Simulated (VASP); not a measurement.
System: wurtzite AlN, space group P6_3mc (No. 186), 4 atoms in the cell.

```xyz
4
Lattice="3.1128 0.0000 0.0000 -1.5564 2.6958 0.0000 0.0000 0.0000 4.9828" Properties=species:S:1:pos:R:3 pbc="T T T"
Al    0.0000    1.7972    4.9655
Al    1.5564    0.8986    2.4741
N     0.0000    1.7972    1.8859
N     1.5564    0.8986    4.3773
```

Method: LDA, VASP PAW LDA potentials, release 64 (Al, N), no spin polarisation, no spin-orbit coupling, 12×12×5 k mesh, 520 eV cutoff, Gaussian smearing of 0.03 eV (VASP).

Predict the main features of the density of states.

There is a gap; over the k points computed it is 4.22 eV (direct to within 0.02 eV). Within the window shown, the tallest peak of the filled states lies 1.0 eV under the valence-band top, at about 3.9 states per eV and cell.

LDA, GGA and most meta-GGA functionals understate gaps. The cell is at −4 GPa in this functional.

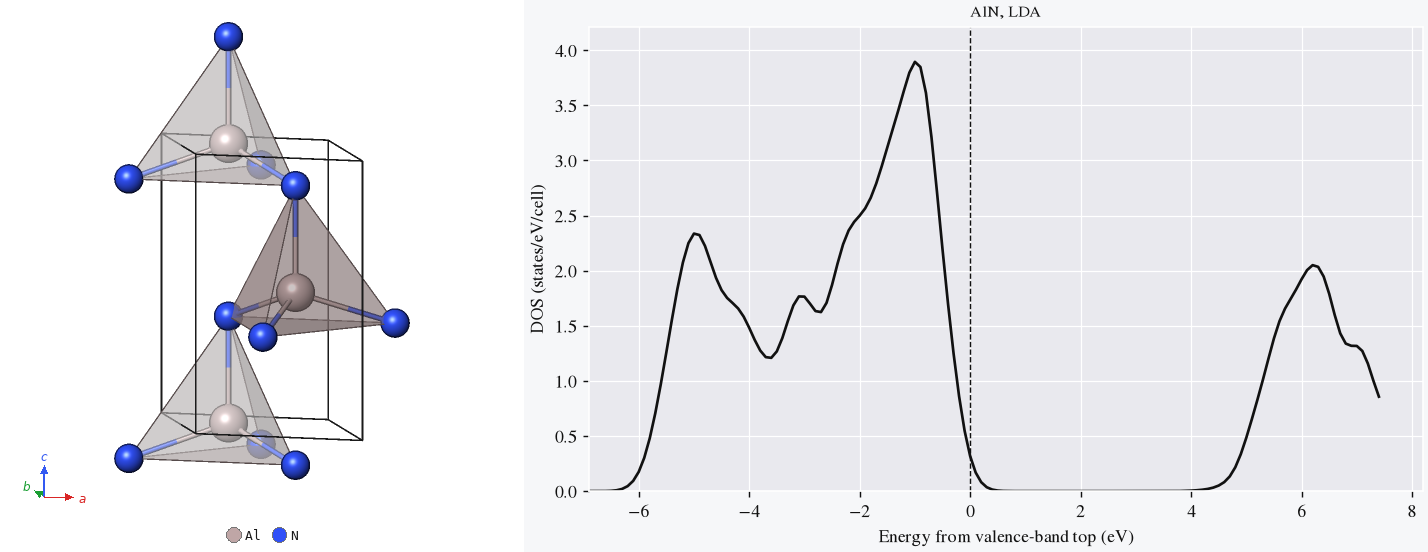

Density of states, beside the structure. Energies are counted from the top of the valence band. The DOS curve is built from the levels of the k mesh with Gaussians 0.55 eV wide, which also blur the band edges; ripples of that width can come from the mesh.

The LDA band structure behind this (4 atoms in its input) took 29 s of wall time on one MPI rank of Intel Xeon Platinum 8488C (Sapphire Rapids). Launch command: `mpirun -np 1 vasp_std > vasp.out`. The host was shared with other jobs.
